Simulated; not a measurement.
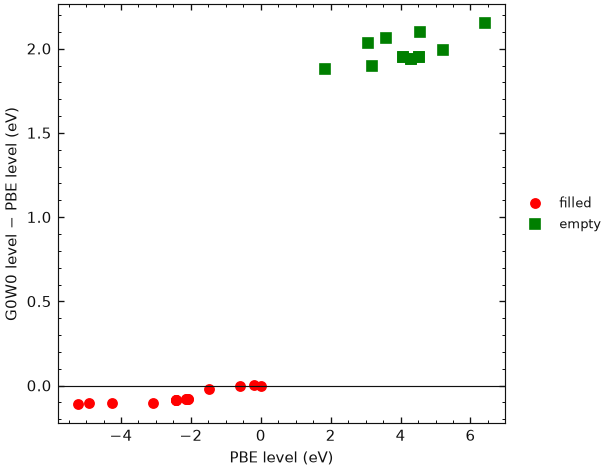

Change of each level from PBE to G0W0 against its PBE energy, both sets counted from their own valence top.

System: LiH, space group P6_3/mmc, 4 atoms in the cell, relaxed with r2SCAN; a = 3.255 Å, c = 4.069 Å (hexagonal axes). Starting point: PBE, built-in PAW set, no spin polarisation, no spin-orbit coupling, 6×6×4 k mesh, 420 eV cutoff, fixed occupations. Many-body step: G0W0 with empty bands 111, screening cutoff 120 eV and frequency treatment contour deformation.

**By how much does the gap open?**

Over the k points that were corrected, the smallest gap goes from 1.84 eV in PBE (Γ to K) to 3.72 eV in G0W0 (Γ to K), a change of +1.88 eV (+102 %).

**Is the correction a rigid shift of the empty levels?**

Counted from the valence top, the lowest empty level moves by +2.04 eV at Γ, +1.88 eV at K and +1.95 eV at H; over the 8 points that were corrected the shifts run from +1.88 to +2.10 eV: a spread of 0.22 eV on a mean of 1.98 eV, so one scissor shift describes this level only roughly. The top filled level also moves against the valence top, by −0.08 eV at L.

**Is the valence band stretched or squeezed?**

Down to 5.2 eV under the top, the filled levels keep their spacing within a few percent.

| k point | PBE direct gap (eV) | G0W0 direct gap (eV) |
| --- | --- | --- |
| Γ | 3.07 | 5.11 |
| K | 3.91 | 5.87 |
| H | 6.23 | 8.26 |

The k mesh is thin for GW. The usual form of LiH is rocksalt. Bands, cutoffs and mesh are finite, so these values aren't at the basis limit.

Time and hardware: the run behind this (4 atoms in its input) took 84 s of wall time on 2 threads (processor not recorded). The program was a development build.
